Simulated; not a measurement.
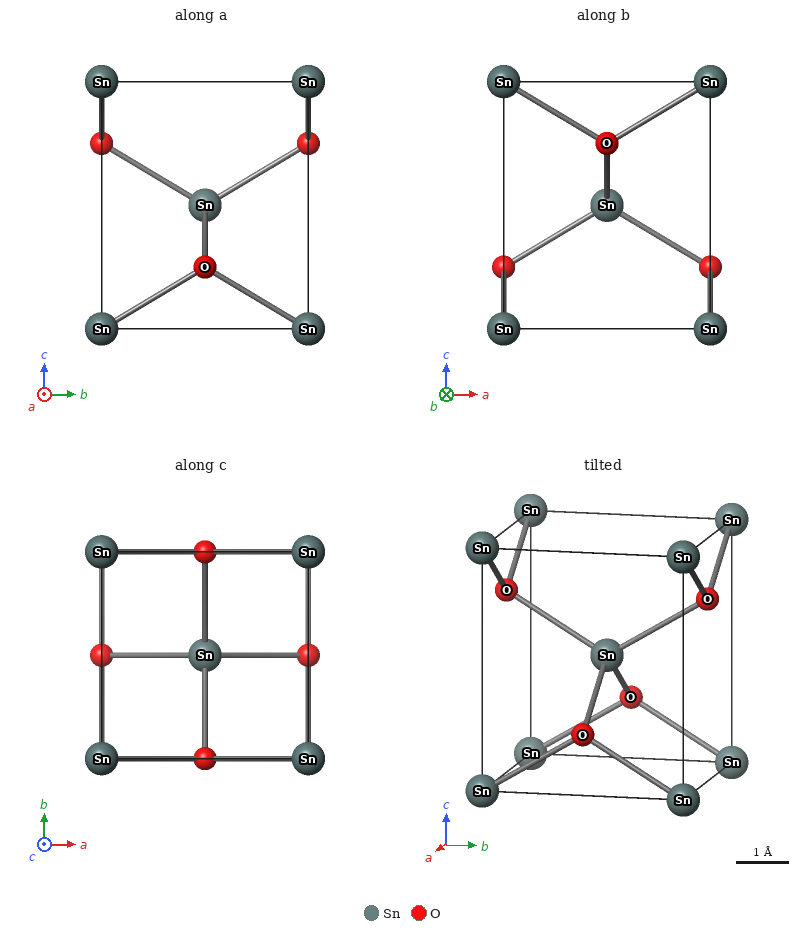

Crystal structure, ball-and-stick style, seen along the a axis, along the b axis, along the c axis and slightly off an axis. One conventional unit cell is outlined, and atoms on its boundary appear in each equivalent place.

Lattice parameters: a = 4.021 Å, b = 4.021 Å, c = 4.811 Å, α = 90.00°, β = 90.00°, γ = 90.00°. Put a along x and b in the xy plane.

> From the views, write a POSCAR file.

```
Sn O
1.0
     4.021    0.000    0.000
     0.000    4.021    0.000
     0.000    0.000    4.811
Sn O
2 2
Direct
  0.0000 0.0000 0.0000
  0.5000 0.5000 0.5000
  0.0000 0.5000 0.2500
  0.5000 0.0000 0.7500
```

Provenance: a structure type filled with these elements by a generator (whether the compound takes this form wasn't checked). The cell was then strained or its atoms displaced on purpose. A calculation with the program used it as input.

The PBE single point behind this (2 atoms in its input) took 4.7 s on 2 threads (processor not recorded). The command was `dft run input.yaml --threads 2 --pin off --max-ram 2211MiB --backend cpu --events-out ev --progress --plain --runs-dir out`. The program was a development build.
